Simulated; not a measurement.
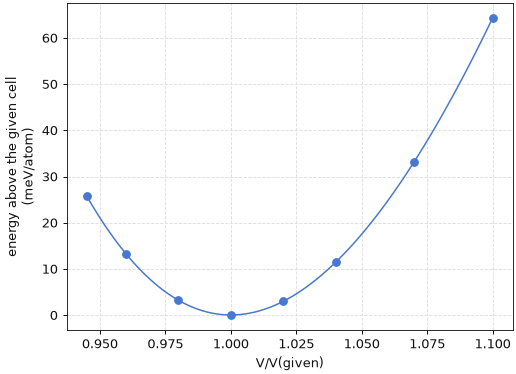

The figure shows the energy above the given cell against V/V(given) for KTaO₃, space group Pm-3m (No. 221) (cell built by us, not taken from a database).

The given structure:
```cif
data_structure
_symmetry_space_group_name_H-M 'P 1'
_symmetry_Int_Tables_number 1
_cell_length_a 4.0244
_cell_length_b 4.0244
_cell_length_c 4.0244
_cell_angle_alpha 90.000
_cell_angle_beta 90.000
_cell_angle_gamma 90.000
_cell_volume 65.18
loop_
_atom_site_label
_atom_site_type_symbol
_atom_site_fract_x
_atom_site_fract_y
_atom_site_fract_z
_atom_site_occupancy
K1 K 0.00000 0.00000 0.00000 1
Ta1 Ta 0.50000 0.50000 0.50000 1
O1 O 0.00000 0.50000 0.50000 1
O2 O 0.50000 0.50000 0.00000 1
O3 O 0.50000 0.00000 0.50000 1
```

Calculation: plane-wave density functional theory, PAW datasets, Gaussian smearing 0.05 eV: equation of state, the given cell scaled in volume with shape and atoms relaxed at each volume (as far as symmetry leaves them free); third-order Birch-Murnaghan fit. Level: PBE, no spin polarisation.

- PAW set: soft_2
- wave cutoff: 420 eV
- k mesh: 8×8×8
- symmetry use: detected

V(given) is 13.04 Å³/atom.

From this curve and the settings, what does the calculation give for the pressure and gap on the k mesh at the same points?

The pressure falls from 12.1 GPa at V/V(given) 0.945 to −14.5 GPa at 1.100, and changes sign near 1.000. The gap on the k mesh stays open and runs from 2.289 eV at V/V(given) 0.945 to 1.932 eV at 1.100.

```
V/V(given)  pressure (GPa)  gap on the k mesh (eV)
     0.945            12.1                   2.289
     0.960             8.4                   2.254
     0.980             4.0                   2.207
     1.000             0.0                   2.161
     1.020            -3.6                   2.115
     1.040            -6.8                   2.068
     1.070           -10.9                   2.000
     1.100           -14.5                   1.932
```

Cost: 8 of the runs behind this (PBE single point; inputs of 5 atoms) took 0.97 to 13 s of wall time each (median 1 s), on 4 threads of Arm Neoverse V2. Launch command: `dft run input.yaml --threads 4 --pin off --max-ram 7168MiB --backend cpu --events-out ev --progress --plain --runs-dir out`. The hosts were shared with other jobs. The program was a development build.
